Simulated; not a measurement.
GW calculation of NaF (part 1 of 2)

NaF (I-4m2, 2 atoms in the cell), computed with G0W0 on PBE, plane waves, PAW, no spin polarisation.

The structure was built on a prototype by a generator. The geometry comes from this level: r2SCAN (a point of a series of strains). It belongs to a series of runs on one base structure; here: uniaxial_x strain -4.0%. Figures and captions count atoms from 1; the log counts them from 0 in places.

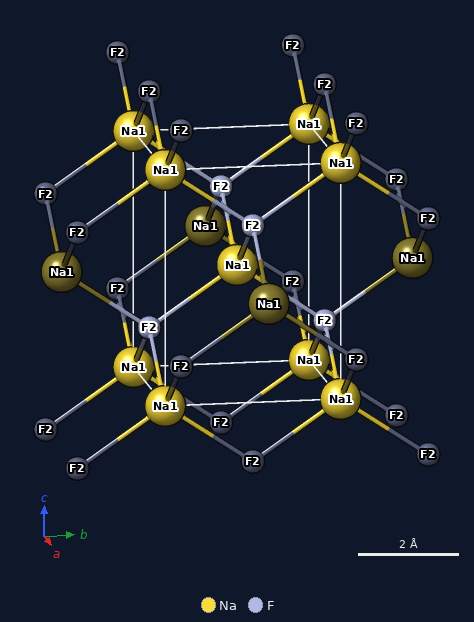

Figure 1. The structure (ball-and-stick view of the cell 2 times as large as that of the calculation, set on its symmetry axes, seen at an oblique angle; neighbours outside the cell are drawn fainter; atoms are numbered from 1 in the order of the input). Near neighbours in the crystal (not all of them lie inside the picture): Na has 4 F at 2.16 Å; F has 4 Na at 2.16 Å.

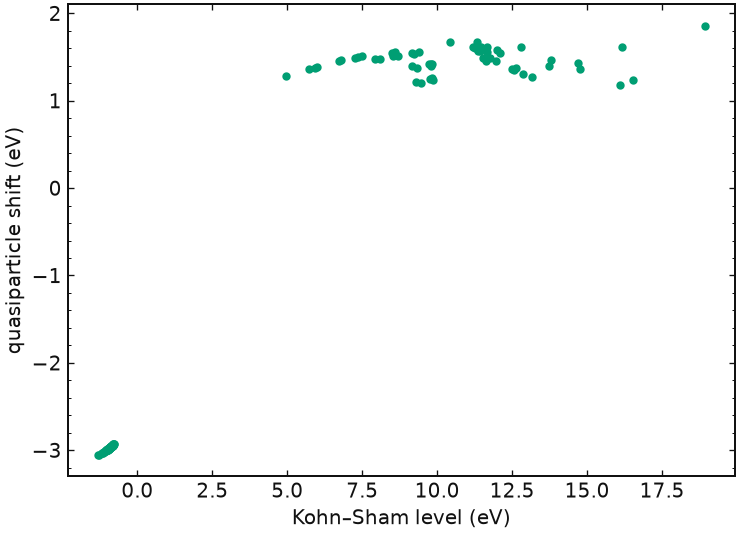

Figure 2. Quasiparticle corrections (linearised) against the Kohn–Sham levels, for the bands and k-points computed. On this mesh the gap goes from 5.75 to 9.83 eV.

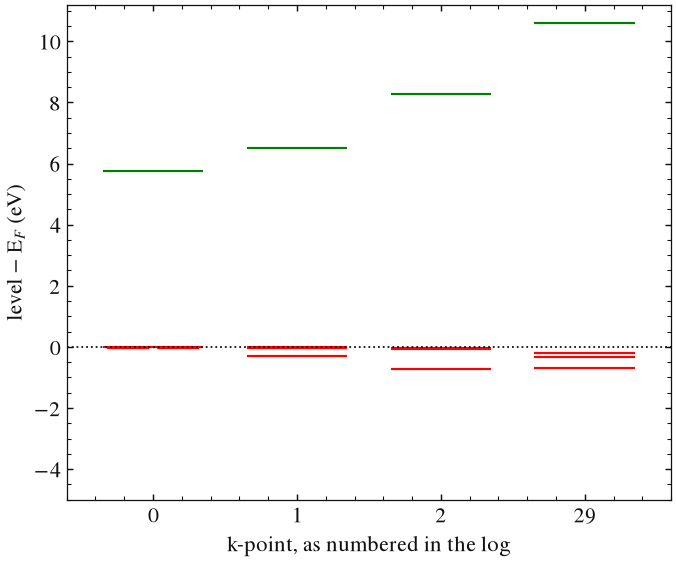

Figure 3. Kohn–Sham levels near the Fermi level (dotted) at the few k-points that the log prints; levels within 0.02 eV of each other stand side by side. Among these points the highest filled and lowest empty levels are 5.75 eV apart, which is the gap on the mesh.

The input that produced these results follows, with the program's output.

Input
```yaml
crystal:
  lattice:
    - [0.0, 2.5312613515, 2.5312613515]
    - [2.4300108974, 0.0, 2.5312613515]
    - [2.4300108974, 2.5312613515, 0.0]
  atoms:
    - { symbol: Na, position: [0.0, 0.0, 0.0] }
    - { symbol: F, position: [0.25, 0.25, 0.25] }
kpoints:
  mp_grid: { grid: [6, 6, 6] }
hamiltonian:
  xc: pbe
scf:
  occupations: { method: fixed }
gw:
  n_empty_bands: 129
  ecut_chi: 150
  qp_bands: [v2, c2]
  qp_kpoints: band_edges
  screening: { model: contour_deformation }
```

Run as:
```bash
dft run input.yaml --threads 2 --pin off --max-ram 2211MiB --backend cpu --events-out ev --progress --plain --runs-dir out
```

The program's output
```
Engine: dft, x86_64-unknown-linux-gnu
Pseudopotentials: kind: paw
Pseudopotential: Na, paw, valence charge 9, recommended cutoff 420 eV (normal), Na.paw
Pseudopotential: F, paw, valence charge 7, recommended cutoff 420 eV (normal), F.paw
Functional definition: PBE
  parameter kappa = 0.804
  parameter beta = 0.06672455060314922
  exchange = pbe_x(kappa = kappa, mu = beta*pi^2/3)
  correlation = pbe_c(beta = beta)
Crystal: 2 atoms, lattice volume = 31.140 Å³
Basis set: ecut = 420 eV, 601 PW (Γ)
Bands: 12, of which v1, the nominal top of the filled ones, is band 8 counted from 1 (7 counted from 0)
Symmetry: 8 space group operations
Space group: I-4m2 (ITA 119), of the structure as read, at distance tolerance 3.1e-5 Å
k-points: 30 of 216 (time reversal used)
Non-local potential: Na, projectors of the file, l = 0: 3, l = 1: 2, l = 2: 1
Non-local potential: F, projectors of the file, l = 0: 2, l = 1: 2, l = 2: 1
PAW form: soft (Blöchl's): semilocal exchange-correlation on the pseudo side does not see the compensation charge
PAW one-centre angular grid: Na, 110 points (default); XC on 64 Gauss nodes
PAW one-centre angular grid: F, 110 points (default); XC on 64 Gauss nodes
Initial density: superposition of atomic densities (neutral atoms: chi_scale 0, normalization atom), corrected by the library's trained network
Initial wavefunctions: pseudopotential atomic-orbital guess
Functional: x = pbe(κ = 0.804, μ = 0.2195149727645171), c = pbe(β = 0.06672455060314922)
SCF iter   1: F=—  HF=-2297.226776 eV  |F-HF|=—  |Δ(HF+E_count)|=         —  Δρ=8.47e-4  dr2=1.33e-4  ethr=1.77e-3  ⟨swp⟩=4.2  Hψ=1755  notcnv=0  defer=55
preconditioner: auto → none  [insulator: Δε(μ)=5.731 eV  Ē_g=24.852 eV  n_scr=8 (ndim 8)  ℏωp=24.9 eV  f_vac=0.314  ε∞_Penn≈2.0]
SCF iter   2: F=—  HF=-2297.226272 eV  |F-HF|=—  |Δ(HF+E_count)|=   5.04e-4  Δρ=5.15e-4  dr2=3.63e-5  ethr=8.32e-7  ⟨swp⟩=2.1  Hψ=909  notcnv=0  defer=59
SCF iter   3: F=—  HF=-2297.226283 eV  |F-HF|=—  |Δ(HF+E_count)|=   1.16e-5  Δρ=2.00e-4  dr2=3.39e-6  ethr=2.27e-7  ⟨swp⟩=2.1  Hψ=458  notcnv=0  defer=47
SCF iter   4: F=—  HF=-2297.226310 eV  |F-HF|=—  |Δ(HF+E_count)|=   2.69e-5  Δρ=1.06e-4  dr2=1.48e-6  ethr=2.12e-8  ⟨swp⟩=2.0  Hψ=661  notcnv=0  defer=59
SCF iter   5: F=—  HF=-2297.226309 eV  |F-HF|=—  |Δ(HF+E_count)|=   8.71e-7  Δρ=3.46e-5  dr2=1.45e-7  ethr=9.22e-9  ⟨swp⟩=2.8  Hψ=659  notcnv=0  defer=59
SCF iter   6: F=-2297.226309 eV  HF=-2297.226309 eV  |F-HF|=3.49e-10  |Δ(HF+E_count)|=   9.40e-8  Δρ=3.35e-6  dr2=1.21e-9  ethr=6.25e-10  ⟨swp⟩=4.8  Hψ=1363  notcnv=0
SCF 1 converged in 6 iterations: F = -2297.226309 eV  dr2 = 1.21e-9
  greatest PAW one-centre occupation: 0.999 electrons in one spin orbital (limit 2), on the Na atom at site 0 (counted from 0), in its partial waves of l = 0
NSCF: frozen V_eff on 30 k-points
G₀W₀ screening: q 1/30
G₀W₀ screening: q 2/30 (q-point 15)
G₀W₀ screening: q 3/30 (q-point 16)
G₀W₀ screening: q 4/30 (q-point 17)
G₀W₀ screening: q 5/30 (q-point 20)
G₀W₀ screening: q 6/30 (q-point 24)
G₀W₀ screening: q 7/30 (q-point 2)
G₀W₀ screening: q 8/30 (q-point 3)
G₀W₀ screening: q 9/30 (q-point 6)
G₀W₀ screening: q 10/30 (q-point 7)
G₀W₀ screening: q 11/30 (q-point 8)
G₀W₀ screening: q 12/30 (q-point 11)
G₀W₀ screening: q 13/30 (q-point 18)
G₀W₀ screening: q 14/30 (q-point 19)
G₀W₀ screening: q 15/30 (q-point 21)
G₀W₀ screening: q 16/30 (q-point 25)
G₀W₀ screening: q 17/30 (q-point 26)
G₀W₀ screening: q 18/30 (q-point 27)
G₀W₀ screening: q 19/30 (q-point 4)
G₀W₀ screening: q 20/30 (q-point 9)
G₀W₀ screening: q 21/30 (q-point 12)
G₀W₀ screening: q 22/30 (q-point 14)
G₀W₀ screening: q 23/30 (q-point 22)
G₀W₀ screening: q 24/30 (q-point 23)
G₀W₀ screening: q 25/30 (q-point 28)
G₀W₀ screening: q 26/30 (q-point 30)
G₀W₀ screening: q 27/30 (q-point 5)
G₀W₀ screening: q 28/30 (q-point 10)
G₀W₀ screening: q 29/30
G₀W₀ screening: q 30/30 (q-point 13)
G₀W₀ self-energy: k 1/30
G₀W₀ self-energy: k 2/30
G₀W₀ self-energy: k 3/30
G₀W₀ self-energy: k 4/30
G₀W₀ self-energy: k 5/30
G₀W₀ self-energy: k 6/30
G₀W₀ self-energy: k 7/30
G₀W₀ self-energy: k 8/30
G₀W₀ self-energy: k 9/30
G₀W₀ self-energy: k 10/30
G₀W₀ self-energy: k 11/30
G₀W₀ self-energy: k 12/30
G₀W₀ self-energy: k 13/30
G₀W₀ self-energy: k 14/30
G₀W₀ self-energy: k 15/30
G₀W₀ self-energy: k 16/30
G₀W₀ self-energy: k 17/30
G₀W₀ self-energy: k 18/30
G₀W₀ self-energy: k 19/30
G₀W₀ self-energy: k 20/30
G₀W₀ self-energy: k 21/30
G₀W₀ self-energy: k 22/30
G₀W₀ self-energy: k 23/30
G₀W₀ self-energy: k 24/30
G₀W₀ self-energy: k 25/30
G₀W₀ self-energy: k 26/30
G₀W₀ self-energy: k 27/30
G₀W₀ self-energy: k 28/30
G₀W₀ self-energy: k 29/30
G₀W₀ self-energy: k 30/30
NSCF: frozen V_eff on 1 k-points
NSCF: frozen V_eff on 1 k-points
NSCF: frozen V_eff on 1 k-points
SCF converged after 6 iterations
Free energy (F): -2297.226309 eV
Harris-Foulkes:  -2297.226309 eV  (|F-HF|=3.49e-10)
Internal energy: -2297.226309 eV  (E = F + TS)
E sigma→0 (E₀):  -2297.226309 eV
Fermi energy:    -0.781670 eV
--- Per-component energies (eV) ---
  E_band       = -257.980941
  E_kinetic    = 329.430629
  E_local      = -1936.539083  (includes V_loc(G=0)·N_el)
  E_nonlocal   = 188.932464
  E_hartree    = 709.972383
  E_xc         = -120.150868
  E_vxc        = -154.109413  (∫ρ·V_xc dr)
  E_paw        = -463.675098  (= ΣΔE_a)
  E_vpaw       = -105.643651  (= ΣTr[D̂ρ^β])
  E_aug_tail   = 0.002014  (compensation charges beyond the density's cutoff)
  E_ewald      = -1005.198749
  E_smearing   = -0.000000  (= −TS)
  E_closure    = -0.000000  (closes the sum)
  Σ components = -2297.226309   (vs F -2297.226309, Δ=0.00e0)
--- Band table (eV; the first three rows and the last of 30) ---
  k-point 0: bands = ["-47.6059", "-19.5650", "-19.5110", "-19.5052", "-19.5052", "-0.8043", "-0.8043", "-0.7817", "4.9672", "18.9276", "18.9276", "19.0296"]
  k-point 1: bands = ["-47.6045", "-19.8933", "-19.5121", "-19.5091", "-19.1642", "-1.0752", "-0.8187", "-0.7935", "5.7164", "16.1522", "18.0034", "18.4335"]
  k-point 2: bands = ["-47.6015", "-20.1411", "-19.5179", "-19.5170", "-18.8886", "-1.5090", "-0.8470", "-0.8022", "7.4912", "12.8043", "16.8472", "17.4268"]
  k-point 29: bands = ["-47.5984", "-20.3144", "-19.5504", "-19.5484", "-18.6344", "-1.4600", "-1.1077", "-0.9837", "9.8128", "11.4349", "14.3850", "15.1415"]
```

Timing: the run behind this (2 atoms in its input) took 3 min (wall time) on 2 threads (processor not recorded). The program was a development build.
